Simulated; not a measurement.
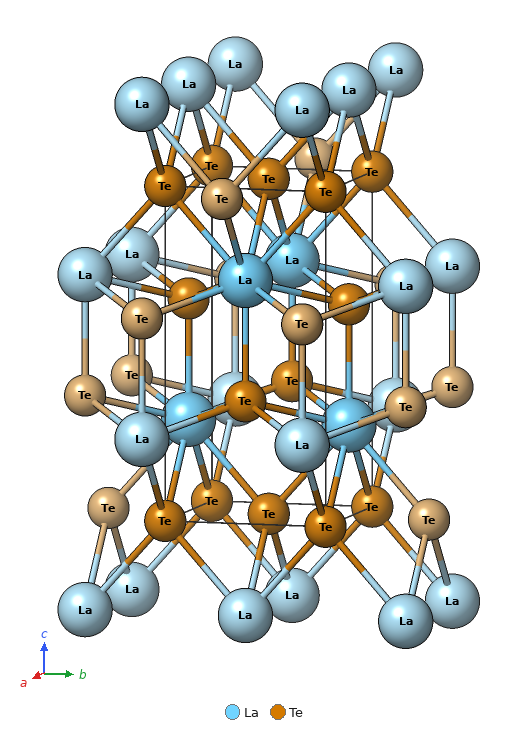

The figure gives a ball-and-stick picture of the atoms, viewed slightly off an axis. Lines trace the edges of the conventional unit cell. The bonded neighbours beyond the faces are included, in fainter colours.

LaTe2, space group P4/nmm (No. 129), a = 4.576 Å, b = 4.576 Å, c = 9.254 Å, α = 90.00°, β = 90.00°, γ = 90.00°. It goes back to a structure type known for this compound. Earlier steps of the study may have refined or changed the cell and positions. It went into a calculation with the program.

This one geometry was computed with an electronic-structure code (DFT, plane waves, PAW) at four levels of theory: PBEsol, PBE with spin-orbit coupling, LDA and r2SCAN.

Q: Which level gives the highest pressure at this volume, and what does that say about its equilibrium volume?

A: Highest: PBE with spin-orbit coupling (0.0 GPa) and r2SCAN (0.2 GPa), which points to the largest equilibrium volume. Lowest, with the smallest volume: LDA (-4.0 GPa). Levels within 0.5 GPa of each other can't be told apart.

Q: How does the band gap change with the level of theory?

A: All levels give a metal.

Q: Collect the results in a table.

A:
| level | cutoff (eV) | k-mesh of the run's cell | gap (eV) | pressure (GPa) |
| --- | --- | --- | --- | --- |
| PBEsol | 420 | 6×6×4 | metal | -2.7 |
| PBE with spin-orbit coupling | 420 | 6×6×4 | metal | 0.0 |
| LDA | 420 | 6×6×4 | metal | -4.0 |
| r2SCAN | 500 | 6×6×4 | metal | 0.2 |

Gaps are taken on the k-mesh, the band path or extra points of each run.

Wall time of the runs with 6 atoms in the input: LDA single point, 3 s; PBEsol single point, 3.2 s; r2SCAN single point, 6.8 s; PBE single point with spin-orbit coupling, 31 s. They ran on 4 threads of Intel Xeon 6975P-C (Granite Rapids). The times give a sense of scale, and aren't a controlled comparison. The hosts were shared with other jobs. The program was a development build.
